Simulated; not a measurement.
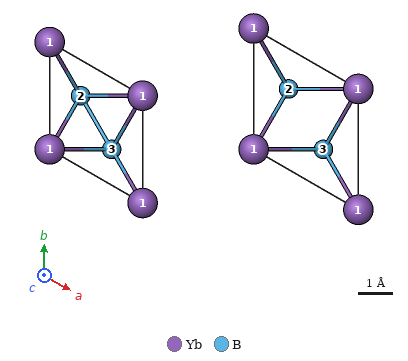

Two geometries of a crystal of YbB2 (built on the AlB2 type), drawn at one scale. One is the start of a relaxation, the other its converged end. A ball-and-stick model of the cell of the calculation, seen along the c axis.

All numbers below come from DFT PBE, scalar-relativistic, plane waves, PAW. (plane-wave cutoff 420 eV; k-point mesh 10 × 10 × 8; occupations gaussian; smearing width 0.05 eV; no spin polarisation; cell and atoms relaxed; force threshold 0.01 eV/Å; at most 60 steps)

> Which one is relaxed?

The left one is the relaxed one. Over 6 accepted moves (8 points after the start) the energy falls by 369 meV per atom. All forces vanish by symmetry, so only the cell relaxes. The pressure goes from −23.29 to 0.00 GPa. At 2 points the geometry stayed and the basis and grid were re-selected for the new cell (energy shift of 1.0 meV per atom at most each time). No atom moves by more than 0.005 Å relative to the cell. Cell: a = b 3.636 → 3.229 Å (−11.2 %), c 3.937 → 3.847 Å (−2.3 %). Volume −22.9 %. Near-neighbour distances that change, for instance: Yb1–Yb1 3.636 → 3.229 Å, B2–B3 2.099 → 1.865 Å, Yb1–B2 2.878 → 2.679 Å. Bond angles that change, for instance: Yb1–B3–Yb1 86.3° → 91.8°, Yb1–B3–Yb1 78.4° → 74.1°, Yb1–B3–Yb1 137.2° → 139.3°. The space group stays P6/mmm (No. 191). Cost: 16 s on 2 threads of Arm Neoverse V2 (shared host), peak memory 0.37 GiB.

Limits of the set-up: 4f states are treated without a Hubbard U.
